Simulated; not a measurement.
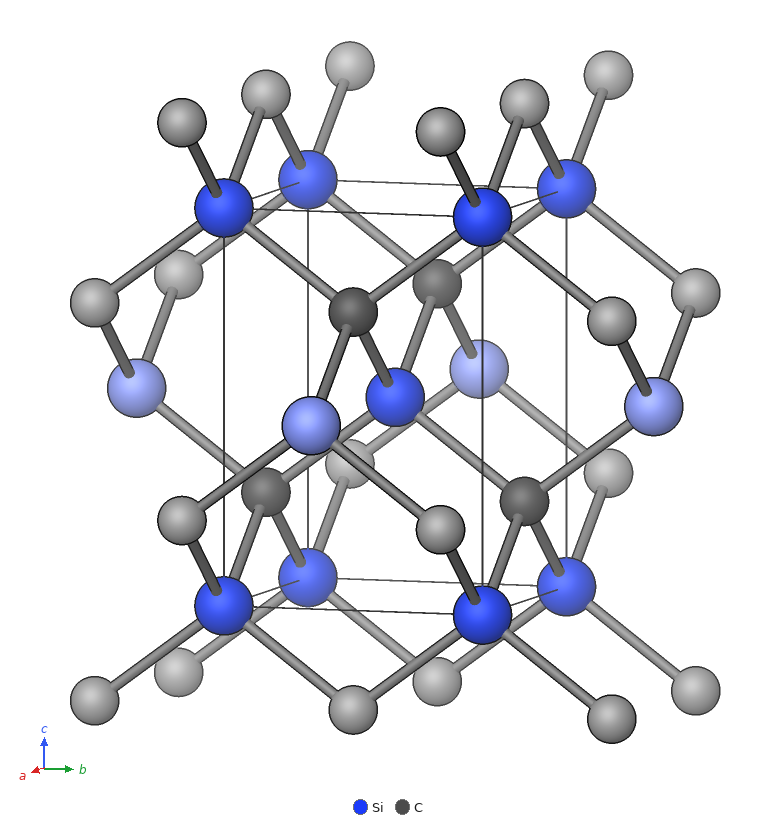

An orthographic ball-and-stick view of the structure, slightly off an axis. The conventional unit cell is drawn as a box. Atoms of adjacent cells appear where they bond to atoms in the box, in fainter colours.

SiC, space group I-4m2 (No. 119), a = 3.080 Å, b = 3.080 Å, c = 4.535 Å, α = 90.00°, β = 90.00°, γ = 90.00°. Starting structure: a structure type filled with these elements by a generator (whether the compound takes this form wasn't checked). The cell was then strained or its atoms displaced on purpose. It went into a calculation with the program.

This one geometry was computed with an electronic-structure code (DFT, plane waves, PAW) at three levels of theory: r2SCAN, HSE06 and PBE. It was relaxed with r2SCAN and then strained.

### Which level gives the highest pressure at this volume, and what does that say about its equilibrium volume?

Highest: PBE (-5.0 GPa), which points to the largest equilibrium volume. Lowest, with the smallest volume: HSE06 (-9.7 GPa). Levels within 0.5 GPa of each other can't be told apart.

### How does the band gap change with the level of theory?

PBE: a gap of 1.19 eV, indirect; r2SCAN: a gap of 1.52 eV, indirect; HSE06: a gap of 2.03 eV, indirect.

### Collect the results in a table.

| level | cutoff (eV) | k-mesh of the run's cell | gap (eV) | pressure (GPa) |
| --- | --- | --- | --- | --- |
| r2SCAN | 500 | 10×10×10 | 1.52 | -8.5 |
| HSE06 | 420 | 8×8×8 | 2.03 | -9.7 |
| PBE | 420 | 10×10×10 | 1.19 | -5.0 |

Gaps are taken on the k-mesh, the band path or extra points of each run.

Wall time of the runs with 2 atoms in the input: PBE single point, 0.63 s; r2SCAN single point, 1 s; HSE06 single point, 17 s. They ran on 4 threads of Intel Xeon 6975P-C (Granite Rapids). Launch command: `dft run input.yaml --threads 4 --pin off --max-ram 3686MiB --backend cpu --events-out ev --progress --plain --runs-dir out`. The times give a sense of scale, and aren't a controlled comparison. The hosts were shared with other jobs. The program was a development build.
